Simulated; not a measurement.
**Band-structure calculation of AlN (part 1 of 2)**

AlN (4 atoms in the cell), computed with DFT, HSE06, plane waves, PAW, no spin polarisation (unnamed code).

The structure was built on a prototype by a generator. The geometry comes from this level: r2SCAN (a point of a series of strains). It belongs to a series of runs on one base structure; here: uniaxial_x strain +4.0%. Figures and captions count atoms from 1; the log counts them from 0 in places.

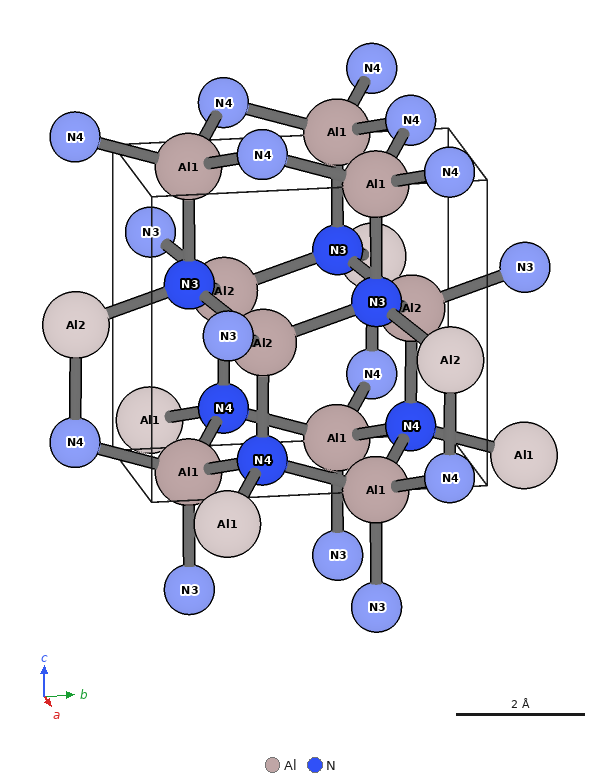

**Figure 1.** The input geometry (ball-and-stick view of the cell 2 times as large as that of the calculation, set on its symmetry axes, seen slightly off an axis; neighbours outside the cell are drawn fainter; atoms are numbered from 1 in the order of the input). Near neighbours in the crystal (not all of them lie inside the picture): Al has 4 N at 1.91 to 1.92 Å; N has 4 Al at 1.91 to 1.92 Å.

### Input
```yaml
crystal:
  lattice:
    - [3.2309615119, 0.0, 0.0]
    - [-1.6154807559, 2.6904757192, 0.0]
    - [0.0, 0.0, 4.9785915477]
  atoms:
    - { symbol: Al, position: [0.3323828793, 0.6647657587, -0.0048036065] }
    - { symbol: Al, position: [0.6676171207, 0.3352342413, 0.4951963935] }
    - { symbol: "N", position: [0.3297191988, 0.6594383977, 0.3798036065] }
    - { symbol: "N", position: [0.6702808012, 0.3405616023, 0.8798036065] }
kpoints:
  mp_grid: { grid: [6, 6, 4] }
  band_path:
    path:
      - [0.0, 0.0, 0.0]
      - [0.5, 0.0, 0.0]
      - [0.3333333333, 0.3333333333, 0.0]
      - [0.0, 0.0, 0.5]
      - [0.5, 0.0, 0.5]
      - [0.3333333333, 0.3333333333, 0.5]
    npoints: 1
hamiltonian:
  xc: hse06
scf:
  occupations: { method: fixed }
  n_extra_bands: 5
output:
  forces: true
  stress: true
  eigenvalues: true
  write_density: true
  write_potential: true
  elf: true
  volumetric_format: npy
```

Run as:
```bash
dft run input.yaml --threads 4 --pin off --max-ram 4608MiB --backend cpu --events-out ev --progress --plain --runs-dir out
```

### Log
```
Warning: output.stress: scf.convergence.dr2_threshold = 1e-7 eV (the SCF's general default) is looser than the 4e-10 eV advised for a printed stress (1e-10 eV for each atom of the cell: 4). What an SCF threshold leaves in a stress goes as its square root, and in the free energy as the threshold itself, and one threshold admits the most on a small cell: of the crystals measured, under no hybrid functional and no lock of the moments, on runs that ended without the residual-converged pass, on stresses that held no estimate of that error, the worst erred by over 100 MPa in a component at 1e-7 eV an atom and by under 5 at 1e-10. Set scf.convergence.dr2_threshold to 4e-10 eV or tighter. The threshold is an SCF's pass mark: one that does not reach it within its budget of iterations ends unconverged, or closes short of it on a stop that the run arms, and scf.convergence.dr2_threshold's page says what that costs each kind of run
Warning: output.stress: scf.exx.energy_threshold = 1e-6 eV is looser than the 4e-8 eV advised for a stress under a hybrid functional (1e-8 eV for each atom of the cell: 4). Every SCF of the exchange loop can meet its threshold on dr2 while the loop round them stops early: no threshold on dr2 bounds what that leaves in the stress. Set scf.exx.energy_threshold to 4e-8 eV or tighter. The threshold is the loop's pass mark: a loop that does not reach it within its budget of cycles ends unconverged, and scf.exx.energy_threshold's page has the law
scf.n_extra_bands = 5 over 8 filled bands (N_el = 16.0): the run solves 13 bands
Engine: dft, x86_64-unknown-linux-gnu
Pseudopotentials: kind: paw
Pseudopotential: Al, paw, valence charge 3, recommended cutoff 420 eV (normal), Al.paw
Pseudopotential: N, paw, valence charge 5, recommended cutoff 420 eV (normal), N.paw
Functional definition: HSE06
  parameter a = 0.25
  parameter omega = 0.11/bohr
  exchange = pbe_x - a*pbe_x_sr(omega) + a*exact_x_sr(omega)
  correlation = pbe_c
davidson cushion auto → on  (no smearing: the cushion is to keep the highest requested band from converging to the state above it; pin scf.eigensolver.cushion to override)
Crystal: 4 atoms, lattice volume = 43.278 Å³
Basis set: ecut = 420 eV, 849 PW (Γ), exchange–correlation on 48×48×72 points (8 copies of the dense FFT grid, shifted against one another)
Bands: 13, of which v1, the nominal top of the filled ones, is band 8 counted from 1 (7 counted from 0)
Symmetry: 4 space group operations
Space group: Cmc21 (ITA 36), of the structure as read, at distance tolerance 3.5e-5 Å
k-points: 39 of 144 (time reversal used)
Non-local potential: Al, projectors of the file, l = 0: 2, l = 1: 2, l = 2: 1
Non-local potential: N, projectors of the file, l = 0: 2, l = 1: 2, l = 2: 1
PAW form: soft (Blöchl's): semilocal exchange-correlation on the pseudo side does not see the compensation charge
PAW frozen core: Al, regenerated for the run's functional, and the local potential with it (the file was generated under x = pbe(κ = 0.804, μ = 0.2195149727645171), c = pbe(β = 0.06672455060314922))
PAW frozen core: N, regenerated for the run's functional, and the local potential with it (the file was generated under x = pbe(κ = 0.804, μ = 0.2195149727645171), c = pbe(β = 0.06672455060314922))
PAW one-centre angular grid: Al, 110 points (default); XC on 64 Gauss nodes
PAW one-centre angular grid: N, 110 points (default); XC on 64 Gauss nodes
Initial density: superposition of atomic densities (neutral atoms: chi_scale 0, normalization atom), corrected by the library's trained network
Initial wavefunctions: pseudopotential atomic-orbital guess
Functional: x = pbe(κ = 0.804, μ = 0.2195149727645171), c = pbe(β = 0.06672455060314922), warm-up for x = pbe(κ = 0.804, μ = 0.2195149727645171) + 0.25 (exact − pbe) at short range (hse, ω = 0.20786987370883472 Å⁻¹), c = pbe(β = 0.06672455060314922); HSE06 as pw.x's `hse` composes it (authors' and Libxc's form: `xc: wpbeh`)
SCF iter   1: F=—  HF=-1848.458471 eV  |F-HF|=—  |Δ(HF+E_count)|=         —  Δρ=8.89e-4  dr2=1.41e-4  ethr=1.77e-3  ⟨swp⟩=2.0  Hψ=3979  notcnv=0
preconditioner: auto → none  [insulator: Δε(μ)=3.787 eV  Ē_g=13.493 eV  n_scr=6 (ndim 8)  ℏωp=22.6 eV  f_vac=0.000]
SCF iter   2: F=-1848.458766 eV  HF=-1848.458704 eV  |F-HF|=6.23e-5  |Δ(HF+E_count)|=   2.33e-4  Δρ=4.57e-4  dr2=3.87e-5  ethr=8.81e-7  ⟨swp⟩=4.8  Hψ=1935  notcnv=0  defer=2
SCF 1 stopped early in 2 iterations: F = -1848.458766 eV  dr2 = 3.87e-5
  greatest PAW one-centre occupation: 0.786 electrons in one spin orbital (limit 2), on the N atom at site 3 (counted from 0), in its partial waves of l = 0
Initial density: handed on by an earlier stage of this run
Initial wavefunctions: those handed on with the density
Functional: x = pbe(κ = 0.804, μ = 0.2195149727645171) + 0.25 (exact − pbe) at short range (hse, ω = 0.20786987370883472 Å⁻¹), c = pbe(β = 0.06672455060314922); HSE06 as pw.x's `hse` composes it (authors' and Libxc's form: `xc: wpbeh`)
Exchange kernel: α = 0.2500, screened, ω = 0.2079 Å⁻¹, Wigner–Seitz truncation, v(0) = 1043.8060 eV·Å³, q-mesh 6×6×4, nearest image of the exchange supercell L = 18.83 Å, pair-density grid 15×15×24, without the augmentation charges, whose exchange is taken in its separable form by FFT convolution over the k-point mesh (sized by the pseudopotential files, 20×18×36 at the most), smooth part of the exact exchange by density-matrix convolution
Frozen-core exchange: fock
SCF iter   1: F=—  HF=-1849.337813 eV  |F-HF|=—  |Δ(HF+E_count)|=         —  Δρ=6.34e-3  dr2=8.24e-3  ethr=2.42e-6  ⟨swp⟩=8.0  Hψ=3042  notcnv=0
preconditioner: auto → none  [insulator: Δε(μ)=5.068 eV  Ē_g=15.505 eV  n_scr=6 (ndim 8)  ℏωp=22.6 eV  f_vac=0.000]
SCF iter   2: F=—  HF=-1849.334680 eV  |F-HF|=—  |Δ(HF+E_count)|=   3.13e-3  Δρ=2.83e-3  dr2=2.30e-3  ethr=2.42e-6  ⟨swp⟩=3.5  Hψ=1701  notcnv=0
iter 3 solved again at ethr=4.62e-8 eV; its pass at ethr=2.42e-6 eV (dr2=7.39e-6 eV) is discarded
SCF iter   3: F=—  HF=-1849.333926 eV  |F-HF|=—  |Δ(HF+E_count)|=   7.55e-4  Δρ=1.48e-4  dr2=5.29e-4  ethr=4.62e-8  ⟨swp⟩=3.2  Hψ=2960  notcnv=0  defer=2
SCF iter   4: F=—  HF=-1849.339259 eV  |F-HF|=—  |Δ(HF+E_count)|=   5.33e-3  Δρ=5.19e-4  dr2=1.03e-4  ethr=4.62e-8  ⟨swp⟩=6.2  Hψ=2504  notcnv=0  defer=11
SCF iter   5: F=—  HF=-1849.339235 eV  |F-HF|=—  |Δ(HF+E_count)|=   2.37e-5  Δρ=3.52e-5  dr2=7.31e-6  ethr=4.62e-8  ⟨swp⟩=3.5  Hψ=1706  notcnv=0
SCF iter   6: F=—  HF=-1849.339294 eV  |F-HF|=—  |Δ(HF+E_count)|=   5.88e-5  Δρ=7.13e-5  dr2=2.91e-6  ethr=1.16e-9  ⟨swp⟩=6.1  Hψ=2402  notcnv=0  defer=13
SCF iter   7: F=-1849.339295 eV  HF=-1849.339293 eV  |F-HF|=1.42e-6  |Δ(HF+E_count)|=   7.32e-7  Δρ=1.03e-5  dr2=1.85e-7  ethr=1.16e-9  ⟨swp⟩=4.0  Hψ=1826  notcnv=0
SCF 2 stopped early in 7 iterations: F = -1849.339295 eV  dr2 = 1.85e-7
  Residual-converged pass: ⟨swp⟩=3.0  Hψ=1182  notcnv=0  max |occ|·‖R‖ = 6.4e-6 eV (tolerance 6.7e-6 eV)  dr2=1.86e-7  dr2_onsite=2.40e-9  max |Δocc| = 0.0e0
  greatest PAW one-centre occupation: 0.786 electrons in one spin orbital (limit 2), on the N atom at site 2 (counted from 0), in its partial waves of l = 0
hybrid outer 1: dexx = +5.785e-3 eV, tail = 6.60e-6 eV
Exchange kernel: α = 0.2500, screened, ω = 0.2079 Å⁻¹, Wigner–Seitz truncation, v(0) = 1043.8060 eV·Å³, q-mesh 6×6×4, nearest image of the exchange supercell L = 18.83 Å, pair-density grid 15×15×24, without the augmentation charges, whose exchange is taken in its separable form by FFT convolution over the k-point mesh (sized by the pseudopotential files, 20×18×36 at the most), smooth part of the exact exchange by density-matrix convolution
Frozen-core exchange: fock
SCF iter   1: F=—  HF=-1849.339285 eV  |F-HF|=—  |Δ(HF+E_count)|=         —  Δρ=2.07e-5  dr2=6.24e-8  ethr=2.06e-7  ⟨swp⟩=3.1  Hψ=1344  notcnv=0
preconditioner: auto → none  [insulator: Δε(μ)=5.119 eV  Ē_g=15.515 eV  n_scr=6 (ndim 8)  ℏωp=22.6 eV  f_vac=0.000]
SCF iter   2: F=—  HF=-1849.339285 eV  |F-HF|=—  |Δ(HF+E_count)|=   1.10e-7  Δρ=7.76e-6  dr2=1.18e-8  ethr=3.53e-10  ⟨swp⟩=5.2  Hψ=2068  notcnv=0  defer=5
SCF iter   3: F=-1849.339285 eV  HF=-1849.339285 eV  |F-HF|=2.07e-9  |Δ(HF+E_count)|=   6.02e-9  Δρ=3.08e-6  dr2=1.32e-9  ethr=6.38e-11  ⟨swp⟩=2.4  Hψ=1187  notcnv=0  defer=1
SCF 3 converged in 3 iterations: F = -1849.339285 eV  dr2 = 1.32e-9
  Residual-converged pass: ⟨swp⟩=3.0  Hψ=1287  notcnv=0  max |occ|·‖R‖ = 3.6e-7 eV (tolerance 6.3e-7 eV)  dr2=1.28e-9  dr2_onsite=1.10e-9  max |Δocc| = 0.0e0
```

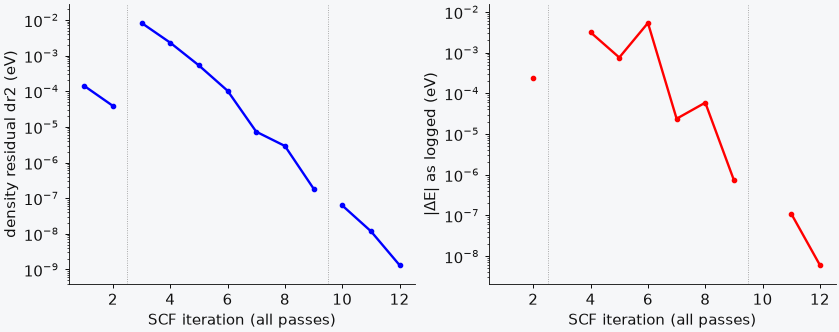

**Figure 2.** Convergence of the self-consistent field: density residual dr2 and size of the energy change against the SCF iteration. The run starts with a semilocal functional; after that each stretch between dotted lines is one SCF of the hybrid functional between two exact rebuilds of the exchange operator by the outer loop. Early passes are stopped at a loose threshold. The passes take 2, 7 and 3 iterations.

```
hybrid outer 2: dexx = +6.917e-8 eV, tail = 6.23e-9 eV, Δε = 7.84e-4 eV (about 2.58e-5 eV left of the loop's levels), ΔF = 2.46e-4 eV/Å (tail 1.60e-4)
NSCF: frozen V_eff on 6 k-points
hybrid SCF converged: 2 outer / 10 inner (+2 warm-up), last move |dexx| = 6.92e-8 eV, tail = 6.23e-9 eV
Stability not checked: this state was not tested for a lower state beside it, because the functional holds exact exchange (a hybrid, or Hartree-Fock), whose exchange loop this test does not read (fock_operator; see scf.lower_state_search)
Free energy (F): -1849.339285 eV
Frozen-core exchange: fock
Harris-Foulkes:  -1849.339285 eV  (|F-HF|=2.07e-9)
Internal energy: -1849.339285 eV  (E = F + TS)
E sigma→0 (E₀):  -1849.339285 eV
Fermi energy:    5.982554 eV
--- Per-component energies (eV) ---
  E_band       = 3.482432
  E_kinetic    = 316.819438
  E_local      = -453.676109  (includes V_loc(G=0)·N_el)
  E_nonlocal   = 107.677872
  E_hartree    = 158.192378
  E_xc         = -164.517937
  E_vxc        = -173.012755  (∫ρ·V_xc dr)
  E_exx        = -35.560110  (= α·E_x^exact, valence–valence)
  E_paw        = -1193.247035  (= ΣΔE_a)
  E_vpaw       = -39.590694  (= ΣTr[D̂ρ^β])
  E_aug_tail   = 0.000194  (compensation charges beyond the density's cutoff)
  E_ewald      = -584.893983
  E_core_change = -0.133989  (= ΣΔE_core)
  E_smearing   = -0.000000  (= −TS)
  E_closure    = -0.000003  (closes the sum)
  Σ components = -1849.339285   (vs F -1849.339285, Δ=2.27e-13)
```

Cost: the HSE06 single point behind this (4 atoms in its input) needed 2.2 min (wall time) on 4 threads of AMD EPYC (Zen 3), with a peak memory of 1 GiB. The host was shared, and the unnamed code was a development build.
